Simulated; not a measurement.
System: wurtzite BP, space group P6_3mc, 4 atoms in the cell, relaxed with r2SCAN; unstrained, a = 3.191 Å, c = 5.295 Å (hexagonal axes). The cell is strained along x with the other two lengths held, and the atoms are relaxed again with r2SCAN. Points keep the names of the unstrained cell; those that the strain makes unlike carry their reduced coordinates. Level of theory: PBE, built-in PAW set, no spin polarisation, no spin-orbit coupling, 12×12×6 k mesh, 420 eV cutoff, Fermi-Dirac smearing of 0.02 eV.

At 0 % the lowest conduction levels at the points plotted lie 1.19 eV (M (0 ½ 0)), 1.19 eV (M (½ ½ 0)/(½ 0 0)), 2.17 eV (L (½ ½ ½)/(½ 0 ½)) and 2.75 eV (Γ) above the valence top at Γ.

> How does each level move from −5.11 % to +5 %?

M (0 ½ 0) falls by 1.16 eV, M (½ ½ 0)/(½ 0 0) rises by 0.61 eV, L (½ ½ ½)/(½ 0 ½) rises by 0.62 eV and Γ goes from 2.11 through a maximum of 2.75 eV near 0 % to 2.05 eV. Unstrained, the M points are equivalent. At −5.11 % the lowest conduction level is 0.62 eV at M (½ ½ 0)/(½ 0 0) and 1.60 eV at M (0 ½ 0) above the valence top, a splitting of 0.99 eV, or 193 meV for each 1 % of strain on average.

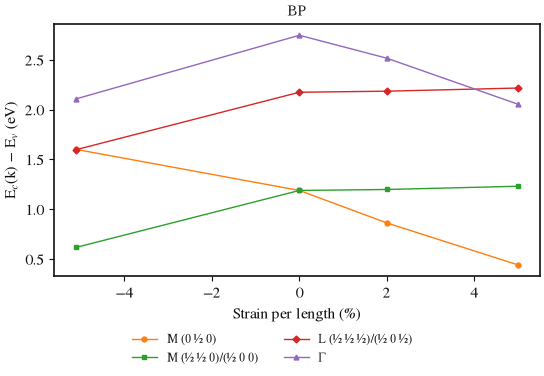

Lowest conduction level at each named k point, counted from the valence-band top at Γ.

| strain | M (0 ½ 0) (eV) | M (½ ½ 0)/(½ 0 0) (eV) | L (½ ½ ½)/(½ 0 ½) (eV) | Γ (eV) |
| --- | --- | --- | --- | --- |
| −5.11 % | 1.60 | 0.62 | 1.60 | 2.11 |
| 0 % | 1.19 | 1.19 | 2.17 | 2.75 |
| +2 % | 0.86 | 1.20 | 2.18 | 2.52 |
| +5 % | 0.44 | 1.23 | 2.22 | 2.05 |

The smallest gap over all k points computed is 0.35, 1.04, 0.86 and 0.44 eV in turn; it lies up to 0.27 eV under the lowest value plotted. The strain splits the twofold valence top at Γ, and levels count from its highest part. LDA, GGA and most meta-GGA functionals understate gaps. The usual form of BP is zincblende.

Time and hardware: 4 timed runs behind this (PBE single point; inputs of 4 atoms) took 3.8 to 9.6 s of wall time each, on 2 to 4 threads of Intel Xeon at 2.7 GHz (where recorded). Launch command of the longest: `dft run input.yaml --threads 2 --pin off --max-ram 2211MiB --backend cpu --events-out ev --progress --plain --runs-dir out`. Some hosts were shared, so the times are rough. The program was a development build.
